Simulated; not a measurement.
TlH5: geometry relaxation (part 2 of 2)

Continued. System: TlH5 (P6/mmm, 6 atoms in the cell). Method: DFT, PBE, plane waves, PAW, no spin polarisation; cutoff 800 eV, 12×12×8 k-mesh, Gaussian smearing of 0.1 eV. The structure was made by a generator, so it may or may not be a known phase.

Geometry of the input (Å; fractional positions):
```
3.6304  0.0000  0.0000
-1.8152  3.1440  0.0000
0.0000  0.0000  4.4214
Tl 0.0000  0.0000  0.0000
H  0.3333  0.6667  0.0000
H  0.6667  0.3333  0.0000
H  0.5000  0.0000  0.5000
H  0.5000  0.5000  0.5000
H  -0.0000  0.5000  0.5000
```

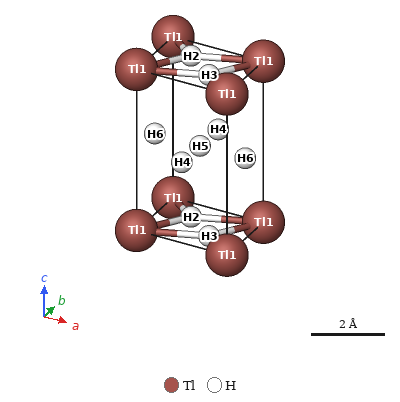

**Figure 1.** The geometry at step 2 of the log (ball-and-stick view of the cell of the calculation, seen slightly off an axis; atoms are numbered from 1 in the order of the input).

Output, continued
```
SCF iter   1: F=—  HF=-14623.929120 eV  |F-HF|=—  |Δ(HF+E_count)|=         —  Δρ=2.74e-4  dr2=3.99e-5  ethr=1.35e-7  ⟨swp⟩=2.3  Hψ=9303  notcnv=0
preconditioner: auto → Kerker (q_TF=auto, 2.431 Å⁻¹)  [metal: Δε(μ)=0.011 eV  Ē_g=13.833 eV  σ=0.100 eV  W_gap=0.06  n_scr=20 (ndim 8)  ℏωp=21.9 eV  f_vac=0.000  D(μ)=1.29/eV (n_scr^D=8)]
SCF iter   2: F=—  HF=-14623.929111 eV  |F-HF|=—  |Δ(HF+E_count)|=   9.37e-6  Δρ=1.14e-4  dr2=7.57e-6  ethr=1.35e-7  ⟨swp⟩=1.0  Hψ=1805  notcnv=0
SCF iter   3: F=—  HF=-14623.929109 eV  |F-HF|=—  |Δ(HF+E_count)|=   2.29e-6  Δρ=2.70e-5  dr2=4.10e-7  ethr=2.91e-8  ⟨swp⟩=1.9  Hψ=2336  notcnv=0
SCF iter   4: F=-14623.929108 eV  HF=-14623.929108 eV  |F-HF|=9.46e-10  |Δ(HF+E_count)|=   7.26e-8  Δρ=5.32e-6  dr2=1.21e-8  ethr=5.61e-10  ⟨swp⟩=5.0  Hψ=7158  notcnv=0
SCF 4 converged in 4 iterations: F = -14623.929108 eV  dr2 = 1.21e-8
relax step   4: F+E_penalty+E_count = -14623.92910850 eV  Δ(F+E_penalty+E_count) = -9.659e-5 eV  max|allowed force component| = 9.794e-18 eV/Å  Δτ_max = 0.0000 Å  P = -0.002 GPa  Ω = 51.959 Å³  energy of the carried Pulay correction = -6.593e-5 eV  (4 SCF iters, dr2 threshold 1.46e-7 eV, accepted)
Initial wavefunctions: pseudopotential atomic-orbital guess (no wavefunctions were taken with the density)
iter 1 solved again at ethr=6.80e-9 eV; its pass at ethr=3.10e-3 eV (dr2=1.77e-6 eV) is discarded
SCF iter   1: F=—  HF=-14623.928954 eV  |F-HF|=—  |Δ(HF+E_count)|=         —  Δρ=1.57e-4  dr2=1.70e-7  ethr=6.80e-9  ⟨swp⟩=4.7  Hψ=14297  notcnv=0
preconditioner: auto → Kerker (q_TF=auto, 2.431 Å⁻¹)  [metal: Δε(μ)=0.010 eV  Ē_g=13.835 eV  σ=0.100 eV  W_gap=0.06  n_scr=20 (ndim 8)  ℏωp=21.9 eV  f_vac=0.000  D(μ)=1.30/eV (n_scr^D=8)]
SCF iter   2: F=—  HF=-14623.929146 eV  |F-HF|=—  |Δ(HF+E_count)|=   1.91e-4  Δρ=7.89e-5  dr2=4.40e-8  ethr=6.56e-10  ⟨swp⟩=2.0  Hψ=2186  notcnv=0
SCF iter   3: F=—  HF=-14623.929213 eV  |F-HF|=—  |Δ(HF+E_count)|=   6.70e-5  Δρ=9.25e-7  dr2=4.04e-10  ethr=1.69e-10  ⟨swp⟩=2.0  Hψ=2419  notcnv=0
SCF iter   4: F=—  HF=-14623.929213 eV  |F-HF|=—  |Δ(HF+E_count)|=  2.76e-10  Δρ=5.35e-7  dr2=9.57e-11  ethr=1.00e-12  ⟨swp⟩=6.1  Hψ=7634  notcnv=0
SCF iter   5: F=-14623.929213 eV  HF=-14623.929213 eV  |F-HF|=3.64e-12  |Δ(HF+E_count)|=   1.26e-9  Δρ=6.91e-8  dr2=1.92e-12  ethr=1.00e-12  ⟨swp⟩=4.0  Hψ=5481  notcnv=0
SCF 5 converged in 5 iterations: F = -14623.929213 eV  dr2 = 1.92e-12
relax step   5: F+E_penalty+E_count = -14623.92921282 eV  Δ(F+E_penalty+E_count) = -1.043e-4 eV  max|allowed force component| = 9.812e-18 eV/Å  Δτ_max = 0.0000 Å  P = +0.001 GPa  Ω = 51.959 Å³  stress off target by 1.04e-2 GPa  SCF on the basis re-selected at this cell (its energy is not comparable with the rows above)  (5 SCF iters)
basis re-selected at this cell: Δ(F+E_penalty+E_count) = -1.043e-4 eV, ΔP = +0.003 GPa vs the last step (what re-selecting the basis moved, of the pressure what is left beyond the Pulay correction that the steps carried, after the strain that the cell walked since its last selection, with what the two solves' SCF thresholds leave and, on support functions, any second-order correction that the steps lacked; it is no measure of the basis error at this ecutwfc). This SCF's stress stands 1.04e-2 GPa from its target on what of the cell is left free (relax.cell.stress_tol is 5.00e-2 GPa) and its largest allowed force component is 9.81e-18 eV/Å (relax.f_tol is 1.00e-2 eV/Å): within both
SCF converged after 5 iterations
Free energy (F): -14623.929213 eV
Harris-Foulkes:  -14623.929213 eV  (|F-HF|=3.64e-12)
Internal energy: -14623.922736 eV  (E = F + TS)
E sigma→0 (E₀):  -14623.925974 eV
Entropy (-TS):   -0.006477 eV (-1.080 meV/atom)
Fermi energy:    6.869635 eV
--- Per-component energies (eV) ---
  E_band       = -656.474714
  E_kinetic    = 649.884798
  E_local      = -5265.680916  (includes V_loc(G=0)·N_el)
  E_nonlocal   = 1342.844541
  E_hartree    = 1925.087095
  E_xc         = -705.896960
  E_vxc        = -338.707857  (∫ρ·V_xc dr)
  E_paw        = -9974.136567  (= ΣΔE_a)
  E_vpaw       = -894.989432  (= ΣTr[D̂ρ^β])
  E_aug_tail   = -0.000124  (compensation charges beyond the density's cutoff)
  E_ewald      = -2596.024602
  E_smearing   = -0.006477  (= −TS)
  E_closure    = -0.000000  (closes the sum)
  Σ components = -14623.929213   (vs F -14623.929213, Δ=0.00e0)
--- Forces (eV/Å), atoms counted from 1 ---
  atom   1  Tl    -0.00000000     0.00000000     0.00000000
  atom   2  H     -0.00000000     0.00000000    -0.00000000
  atom   3  H     -0.00000000    -0.00000000     0.00000000
  atom   4  H      0.00000000     0.00000000     0.00000000
  atom   5  H     -0.00000000    -0.00000000     0.00000000
  atom   6  H     -0.00000000     0.00000000     0.00000000
  max |Σ_I F_I| component: 1.73e-18 eV/Å
--- Stress (GPa, compression-positive) ---
       -0.003897       0.000000      -0.000000
        0.000000      -0.003897       0.000000
       -0.000000       0.000000       0.010405
  P = ⅓ Tr σ = 0.0009 GPa (0.009 kbar)
--- Band table (eV; the first three rows and the last of 95) ---
  k-point 0: bands = ["-119.7853", "-64.9691", "-64.9074", "-64.9074", "-5.5883", "-4.7377", "-4.7377", "-4.4092", "-4.4092", "-3.6901", "1.8204", "7.0626", "7.1013", "9.8851", "9.8851", "12.7204", "13.7980", "13.7980", "18.6453"]
  k-point 1: bands = ["-119.7853", "-64.9691", "-64.9074", "-64.9074", "-5.5827", "-4.7371", "-4.7371", "-4.4107", "-4.4107", "-3.5983", "1.3887", "7.1117", "7.6807", "9.8840", "9.8840", "12.7525", "13.8872", "13.8872", "18.3765"]
  k-point 2: bands = ["-119.7853", "-64.9691", "-64.9074", "-64.9074", "-5.5699", "-4.7358", "-4.7358", "-4.4141", "-4.4141", "-3.3353", "0.4955", "7.1369", "9.1147", "9.8813", "9.8813", "12.8269", "14.1247", "14.1247", "17.8604"]
  k-point 94: bands = ["-119.7852", "-64.9689", "-64.9097", "-64.9097", "-4.8360", "-4.8360", "-4.6018", "-4.6018", "-4.4713", "2.2254", "2.4412", "2.4412", "3.5525", "3.5525", "5.9897", "13.9767", "16.6470", "16.6470", "19.1897"]
--- Relaxed structure (4 steps of the walk, 4 accepted, 1 SCFs on fresh bases) ---
  F+E_penalty+E_count = -14623.92921282 eV   max|allowed force component| = 9.812e-18 eV/Å   (the final SCF, on the basis selected at the relaxed cell)
  cell:  # Å, volume = 51.9594 Å³
    - [3.6114494462120987, -8.072649261188226e-33, 3.279513762357716e-33]
    - [-1.8057247231060494, 3.1276069649029203, -7.32004134170379e-33]
    - [3.9940930325046156e-33, -7.988186065009231e-33, 4.6001324315072125]
  atoms:
    - { symbol: Tl, position: [-4.788322063630683e-35, 6.380952385077237e-34, 2.624671739796352e-35] }
    - { symbol: H, position: [0.33333333333333337, 0.6666666666666669, 7.706180700350553e-35] }
    - { symbol: H, position: [0.6666666666666667, 0.33333333333333337, -3.8188245922878107e-35] }
    - { symbol: H, position: [0.5, 6.2788571469159996e-34, 0.5] }
    - { symbol: H, position: [0.5, 0.5, 0.5] }
    - { symbol: H, position: [8.554575547407402e-35, 0.5, 0.5] }
```

Trajectory as extended XYZ (Å, eV, eV/Å), 5 frames, from step=1 to step=5
```
6
Lattice="3.6304 0.0000 0.0000 -1.8152 3.1440 0.0000 0.0000 0.0000 4.4214" Properties=species:S:1:pos:R:3:forces:R:3 step=1 energy=-14623.91454 pressure_GPa=-0.05
Tl    0.0000    0.0000    0.0000    0.0000   0.0000   0.0000
H     0.0000    2.0960    0.0000    0.0000   0.0000   0.0000
H     1.8152    1.0480    0.0000    0.0000   0.0000   0.0000
H     1.8152    0.0000    2.2107    0.0000   0.0000   0.0000
H     0.9076    1.5720    2.2107    0.0000   0.0000   0.0000
H    -0.9076    1.5720    2.2107    0.0000   0.0000   0.0000
6
Lattice="3.5990 0.0000 0.0000 -1.7995 3.1168 0.0000 0.0000 0.0000 4.5986" Properties=species:S:1:pos:R:3:forces:R:3 step=2 energy=-14623.92827 pressure_GPa=0.52
Tl    0.0000    0.0000    0.0000    0.0000   0.0000   0.0000
H     0.0000    2.0779    0.0000    0.0000   0.0000   0.0000
H     1.7995    1.0389    0.0000    0.0000   0.0000   0.0000
H     1.7995    0.0000    2.2993    0.0000   0.0000   0.0000
H     0.8997    1.5584    2.2993    0.0000   0.0000   0.0000
H    -0.8997    1.5584    2.2993    0.0000   0.0000   0.0000
6
Lattice="3.6154 0.0000 0.0000 -1.8077 3.1310 0.0000 0.0000 0.0000 4.6032" Properties=species:S:1:pos:R:3:forces:R:3 step=3 energy=-14623.92901 pressure_GPa=-0.17
Tl    0.0000    0.0000    0.0000    0.0000   0.0000   0.0000
H     0.0000    2.0873    0.0000    0.0000   0.0000   0.0000
H     1.8077    1.0437    0.0000    0.0000   0.0000   0.0000
H     1.8077    0.0000    2.3016    0.0000   0.0000   0.0000
H     0.9038    1.5655    2.3016    0.0000   0.0000   0.0000
H    -0.9038    1.5655    2.3016    0.0000   0.0000   0.0000
6
Lattice="3.6114 0.0000 0.0000 -1.8057 3.1276 0.0000 0.0000 0.0000 4.6001" Properties=species:S:1:pos:R:3:forces:R:3 step=4 energy=-14623.92911 pressure_GPa=-0.00
Tl    0.0000    0.0000    0.0000    0.0000   0.0000   0.0000
H     0.0000    2.0851    0.0000    0.0000   0.0000   0.0000
H     1.8057    1.0425    0.0000    0.0000   0.0000   0.0000
H     1.8057    0.0000    2.3001    0.0000   0.0000   0.0000
H     0.9029    1.5638    2.3001    0.0000   0.0000   0.0000
H    -0.9029    1.5638    2.3001    0.0000   0.0000   0.0000
6
Lattice="3.6114 0.0000 0.0000 -1.8057 3.1276 0.0000 0.0000 0.0000 4.6001" Properties=species:S:1:pos:R:3:forces:R:3 step=5 energy=-14623.92921 pressure_GPa=0.00
Tl    0.0000    0.0000    0.0000    0.0000   0.0000   0.0000
H     0.0000    2.0851    0.0000    0.0000   0.0000   0.0000
H     1.8057    1.0425    0.0000    0.0000   0.0000   0.0000
H     1.8057    0.0000    2.3001    0.0000   0.0000   0.0000
H     0.9029    1.5638    2.3001    0.0000   0.0000   0.0000
H    -0.9029    1.5638    2.3001    0.0000   0.0000   0.0000
```

Results in brief

- outcome: converged
- space group (tolerance 0.01 Å): P6/mmm (191)
- electrons treated: 26
- free energy: −14623.9292 eV
- Fermi energy: 6.870 eV
- gap on the k-point mesh: none (metallic)
- pressure: 0.00 GPa
- final volume: 51.96 Å³
- largest force (length of the vector) at the end: under 0.001 eV/Å
- final cell: a = 3.611 Å, b = 3.611 Å, c = 4.600 Å, α = 90.00°, β = 90.00°, γ = 120.00°
- hardware: 1 thread of Arm Neoverse V1, 24 GiB of memory available, shared host
- wall time: 70 s
- peak memory: 0.49 GiB

Settings noted for this run: hamiltonian.pseudopotentials set to {"kind": "paw", "source": "dft"}; basis.ecutwfc removed. Spin–orbit coupling is left out, which matters for Tl.
